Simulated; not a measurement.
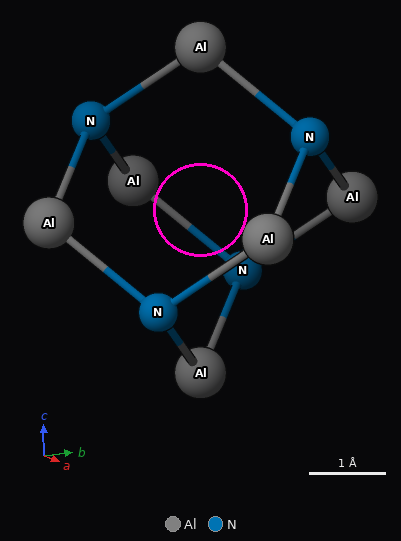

Perfect AlN. A ball-and-stick model of the atoms within 3.3 Å of one point, seen slightly off an axis.

Computed with DFT, PBEsol, PAW, plane waves. (plane-wave cutoff 420 eV; k-point mesh 1 × 1 × 1; mesh shifted by (0.25, 0.25, 0.25); collinear spin) Fermi-Dirac smearing of 0.01 eV. The axes drawn are those of the host's conventional cell.

An extra aluminium atom is put between the host's atoms (an interstitial) at the ringed place, in charge state 0. The supercell has 64 sites, and the atoms are relaxed at the host's cell.

> Predict the relaxed surroundings of the defect.

The Al atom starts at a place that has, in the undisturbed host, about 4 N at 1.89 to 1.90 Å, 6 Al at 2.18 to 2.19 Å around it and ends with 4 N at 1.83 Å. Of the host's atoms, an aluminium atom moves furthest from its site, by 0.24 Å. The cell's net moment is 1.00 μB.

The relaxed defect, seen from the same direction:

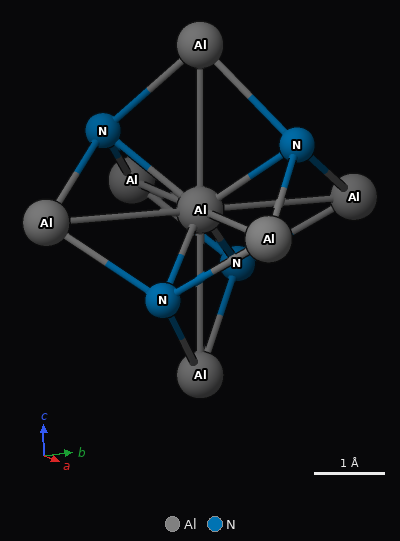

The PBEsol relaxation behind this (65 atoms in its input) took 5 s on one NVIDIA GB200 GPU, with 8 threads of Arm Neoverse V2. The machine was shared, and the program was a development build.
